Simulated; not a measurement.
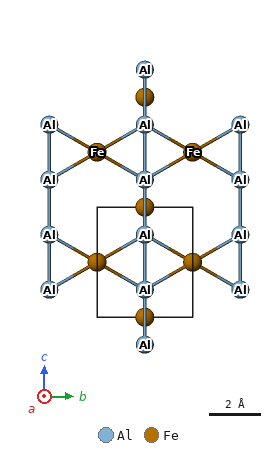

Crystalline AlFe (a generated structure, set up in Cccm) (coarse preliminary run), before the relaxation. Style: ball-and-stick. Shown: the cell of the calculation, repeated 1 × 1 × 2 with one cell outlined, along the a axis.

The calculation used DFT PBE, scalar-relativistic, plane waves, PAW.

Input
```yaml
crystal:
  lattice:
    - [2.325762, -3.18258135, 0.0]
    - [2.325762, 3.18258135, 0.0]
    - [0.0, 0.0, 4.32452679]
  atoms:
    - { symbol: Al, position: [0.5, 0.5, 0.25] }
    - { symbol: Al, position: [0.5, 0.5, 0.75] }
    - { symbol: Fe, position: [0.0, 0.5, 0.0], spin: 4.0 }
    - { symbol: Fe, position: [0.5, 0.0, 0.5], spin: 4.0 }
basis:
  ecutwfc: 420
kpoints:
  mp_grid: { grid: [4, 4, 4] }
hamiltonian:
  xc: pbe
scf:
  occupations: { method: gaussian, width: 0.1 }
  lower_state_search: "off"
output:
  forces: true
  stress: true
  eigenvalues: true
  populations: true
magnetization:
  spin_polarized: true
relax:
  adjacent_minimum: "off"
  f_tol: 0.04
  max_steps: 70
  cell: { stress_tol: 0.4 }
```

Command:
```bash
dft run input.yaml --threads 1 --pin off --max-ram 2560MiB --backend cpu --events-out ev --progress --plain --runs-dir out
```

Where does the relaxation end?

Answer. The energy falls by 1618 meV per atom in 17 accepted moves (20 points after the start). All forces vanish by symmetry, so only the cell relaxes. Pressure: 30.41 GPa at the start and 0.09 GPa at the end. The line search rejected the trial step at point 11 of the run, counted from 0. The SCF was repeated twice at an unchanged geometry on a basis and grid sized afresh for the cell, which shifted the energy by 73.5 meV per atom at most. The atoms keep their places relative to the cell (all moves are under 0.005 Å). Cell: a = b 3.942 → 4.294 Å (+8.9 %), c 4.325 → 5.069 Å (+17.2 %), γ 107.7° → 144.7°. Volume −15.7 %. Some distances before and after: Al1–Al1 4.652 → 2.603 Å, Fe3–Fe3 4.652 → 2.603 Å, Al1–Al2 2.162 → 2.534 Å, Fe3–Fe4 3.176 → 2.849 Å. Among the angles between lasting bonds that change: Fe3–Al1–Fe4 117.7° → 149.7°, Fe3–Al1–Fe4 89.9° → 69.7°, Al1–Fe3–Al2 57.5° → 61.1°. The space group stays Cccm (No. 66). Cost: 2.3 min on 1 thread of Arm Neoverse V1, with other jobs on the host, peak memory 0.36 GiB.

Final geometry:

```
CELL_PARAMETERS angstrom
1.30162 -4.09226 0.00000
1.30162 4.09226 0.00000
0.00000 0.00000 5.06896
ATOMIC_POSITIONS crystal
Al 0.50000 0.50000 0.25000
Al 0.50000 0.50000 0.75000
Fe 0.00000 0.50000 0.00000
Fe 0.50000 0.00000 0.50000
```

The end point in the same view:

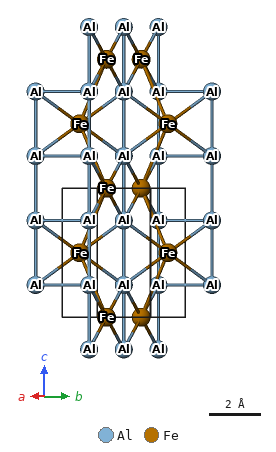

Limits of the set-up: the k-point mesh may be coarse for a cell with partly filled bands.
